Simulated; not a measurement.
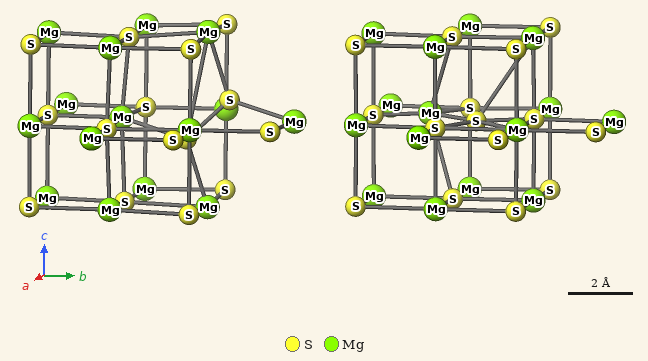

Two geometries of a defect cell of composition S33Mg32, drawn at one scale. One is the start of a relaxation, the other its converged end. A ball-and-stick model of the atoms within 5.0 Å of the atom that moves most (axes of the cell of the calculation (origin shifted)), seen slightly off an axis.

Theory: DFT, PBEsol, PAW, plane waves. Settings: plane-wave cutoff 420 eV; k-point mesh 1 × 1 × 1; mesh shifted by (0.25, 0.25, 0.25); no spin polarisation; atoms relaxed in a fixed cell; force threshold 0.03 eV/Å; at most 80 steps.

Q: Which of the two is the end point?

A: The left one is the relaxed one. The atom that moves furthest is an S atom (1.24 Å along [−1 3 −2]). Largest moves by element: S 1.24 Å, Mg 1.20 Å. The lattice vectors keep their values. Among the contacts that change: Mg–Mg 2.313 → 3.544 Å, S–S 1.942 → 3.034 Å, Mg–S 3.693 → 2.696 Å, Mg–S 2.589 → 3.501 Å. New near contacts form, among them: Mg–S (3.23 → 2.38 Å), Mg–S (3.69 → 2.70 Å). Near contacts open, among them: Mg–S (2.61 → 3.46 Å), S–S (1.94 → 3.03 Å). Among the angles between lasting bonds that change: Mg–S–Mg 178.5° → 114.3°, S–Mg–S 150.2° → 95.0°, S–Mg–S 105.6° → 160.1°. The energy falls by 8.609 eV per cell of the calculation in 13 geometry steps. Largest force component: 8.2 eV/Å at the start, 0.013 eV/Å at the end.

Timing: the PBEsol relaxation behind this (65 atoms in its input) took 8.4 s of wall time on one NVIDIA GB200 GPU, with 8 threads of Arm Neoverse V2. The command was `dft run in.yaml --threads 8 --pin off --max-ram 118750MiB --runs-dir r --events-out ev --progress --plain --backend cuda --devices 0, --max-vram 170GiB`. The host was shared with other jobs. The program was a development build.
